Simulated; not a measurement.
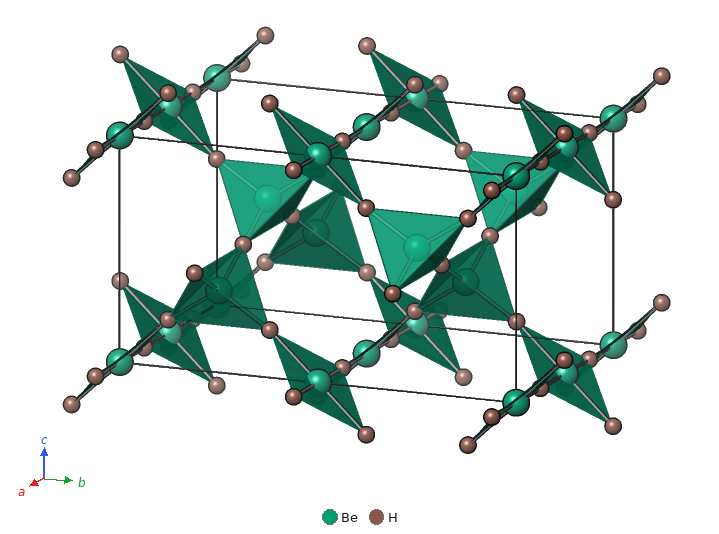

An orthographic polyhedral view of the structure, slightly off an axis. The conventional unit cell is outlined; an atom on or near a face, edge or corner is repeated at each equivalent position. Some neighbours outside the box are added.

BeH2, space group Cmme (No. 67), a = 5.48 Å, b = 9.29 Å, c = 5.06 Å, α = 90.00°, β = 90.00°, γ = 90.00°.

Electronic-structure method: DFT PBE, scalar-relativistic, plane waves, PAW. Parameters: a cutoff energy of 420 eV, k-points about 0.22 Å⁻¹ apart, Gaussian smearing of 0.02 eV, no spin polarisation.

> Is the electronic structure metallic or gapped?

A semiconductor at this level, with a gap of 1.63 eV, direct.

> What is the pressure at this volume?

The computed pressure is 0.0 GPa, close to zero.

Starting structure: a structure type filled with these elements by a generator (whether the compound takes this form wasn't checked). Earlier steps of the study may have refined or changed the cell and positions. The program was used for an electronic-structure calculation on it.

The PBE single point behind this (12 atoms in its input) took 40 s of wall time on one thread of Arm Neoverse V1, with a peak memory of 0.58 GiB. Launch command: `dft run input.yaml --threads 1 --pin off --max-ram 2560MiB --backend cpu --events-out ev --progress --plain --runs-dir out`. The host was shared, so the time is rough. The program was a development build.
